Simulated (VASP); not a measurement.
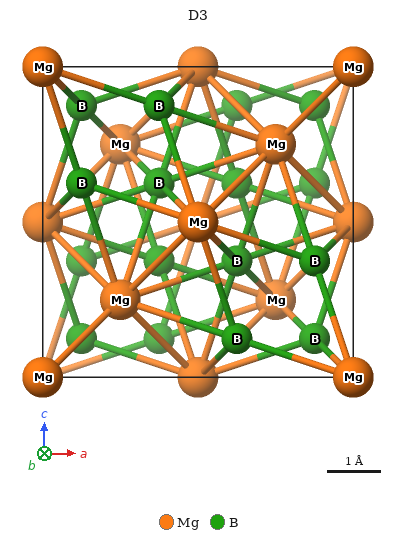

Crystalline MgB$_{2}$ (a generated structure, set up in Fd-3m), relaxed (cell and atoms) with several dispersion corrections. The picture shows the result with D3. The picture is a ball-and-stick view of the conventional cell (4 times the calculation's cell), seen along the b axis. Lengths and directions refer to the drawn axes.

Computed with VASP 6.6.1: PBEsol, VASP PAW PBE potentials, recommended. Set-up: plane-wave cutoff 600 eV; k-point mesh 6 × 6 × 6; occupations fermi-dirac; smearing width 0.05 eV; no spin polarisation.

| dispersion correction | volume (Å³/atom) | a (Å) |
| --- | --- | --- |
| D3 | 8.511 | 5.889 |
| none | 8.768 | 5.948 |
| D3(BJ) | 8.502 | 5.887 |
| rVV10 | 8.757 | 5.946 |
| D4 | ? | ? |

Q: One row is withheld. What does the calculation give there?

A: With D4 the volume falls between D3 (8.511) and rVV10 (8.757). The calculation gives 8.619 Å³/atom (a = 5.914 Å). In order of volume: D3(BJ) < D3 < D4 < rVV10 < none; the spread is 3.1 %.

Run times: 5 timed runs behind this (inputs of 6 atoms) took 21 to 91 s of wall time each (median 24 s), on one MPI rank of AMD EPYC 9R45 (Zen 5). Among them: PBEsol cell relaxation, 21 s; PBEsol+D4 cell relaxation, 27 s. This isn't a like-for-like benchmark. The hosts were shared, so the times are rough.
